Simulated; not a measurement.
Input

```
crystal:
  lattice:
    - [4.4870332551, 0.0, 0.0]
    - [-2.2435166275, 3.8858847865, 0.0]
    - [0.0, 0.0, 2.495247457]
  atoms:
    - { symbol: W, position: [0.0, 0.0, 0.0] }
    - { symbol: W, position: [0.3333333333, 0.6666666667, 0.5] }
    - { symbol: W, position: [0.6666666667, 0.3333333333, 0.5] }
hamiltonian:
  xc: lda
  pseudopotentials:
    kind: paw
    paw:
      W: "pseudopotentials/W.paw"
basis:
  ecutwfc: 420
  fft_grid_basis: typed
kpoints:
  mp_grid: { grid: [9, 9, 14], shift: [0, 0, 0] }
magnetization:
  spin_polarized: false
scf:
  occupations: { method: fermi_dirac, width: 0.1 }
  lower_state_search: "off"
output:
  stress: true
  write_density: true
  write_potential: true
  elf: true
  volumetric_format: npy
```

Below, planes, directions and counts refer to the conventional cell (a = 4.49 Å, b = 4.49 Å, c = 2.50 Å, α = 90.00°, β = 90.00°, γ = 120.00°).

Space group P6/mmm; set up as W, omega (AlB2-type); a generated structure, not necessarily the stable one; changed on purpose from its base cell (volume × 0.92); computed pressure about 31 GPa in this cell.

All numbers below come from DFT, LDA (PW92), plane waves (420 eV) with PAW, scalar-relativistic.

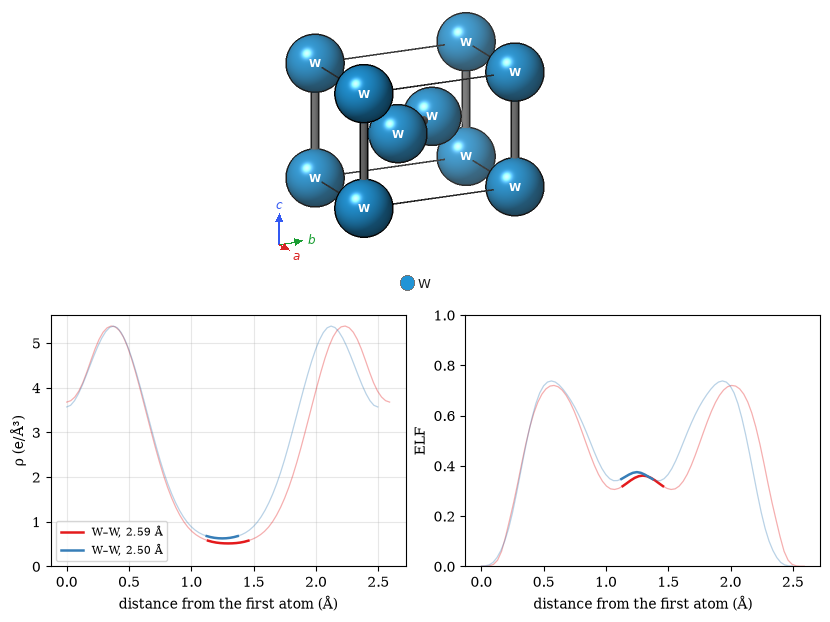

W. Valence pseudo-density and ELF along straight lines between neighbouring atoms. Thin, pale parts lie inside the atomic spheres. The structure is drawn too.

In a PAW calculation such maps are meaningful between the atoms, not at the nuclei.

What can be read from the curves?

Answer. W–W (2.59 Å): the density is about 0.52 e/Å³ at the midpoint; the ELF is about 0.35 at the midpoint.
W–W (2.50 Å): the density is about 0.63 e/Å³ at the midpoint; the ELF is about 0.40 at the midpoint.

Run time: the run behind this (3 atoms in its input) took 3.6 s of wall time on 2 threads (processor not recorded). The program was a development build.
